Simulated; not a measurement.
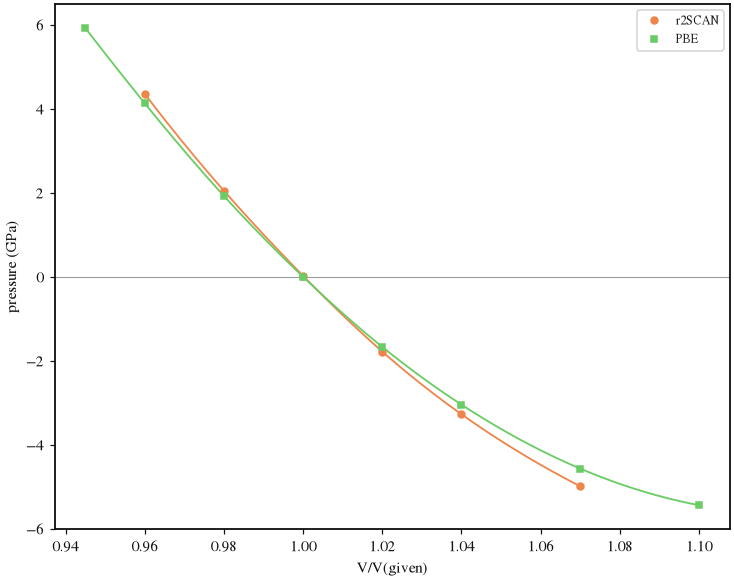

Figure. Pressure against V/V(given), with one curve for each functional, for ThS₂ (space group Pnma).

Settings that differ: r2SCAN: wave cutoff 500 eV; PBE: wave cutoff 420 eV; V(given) differs: r2SCAN 22.63 Å³/atom, PBE 22.56 Å³/atom.

The fitted equilibrium volumes, smallest first, are PBE 22.55, r2SCAN 22.63 Å³/atom. The fitted bulk moduli, smallest first, are PBE 88.1, r2SCAN 94.6 GPa. For r2SCAN, the pressure falls from 4.352 GPa at V/V(given) 0.96 to −4.995 GPa at 1.07, and changes sign near 1.00. For PBE, the pressure falls from 5.9 GPa at V/V(given) 0.945 to −5.4 GPa at 1.100, and changes sign near 1.000.

Computed with an electronic-structure code: plane-wave density functional theory, PAW datasets, Gaussian smearing 0.05 eV: equation of state, the given cell scaled in volume with shape and atoms relaxed at each volume (as far as symmetry leaves them free); third-order Birch-Murnaghan fit. All runs: no spin polarisation.

- PAW set: soft_2
- k mesh: 4×6×4

Wall times with 12 atoms in the input, where recorded: PBE single point, 25 s; PBE fixed-volume relaxation (7 runs), 23 to 44 s each; r2SCAN single point, 34 s; r2SCAN fixed-volume relaxation (5 runs), 41 to 64 s each. They ran on 8 threads (processor not recorded). This isn't a like-for-like benchmark. The program was a development build.
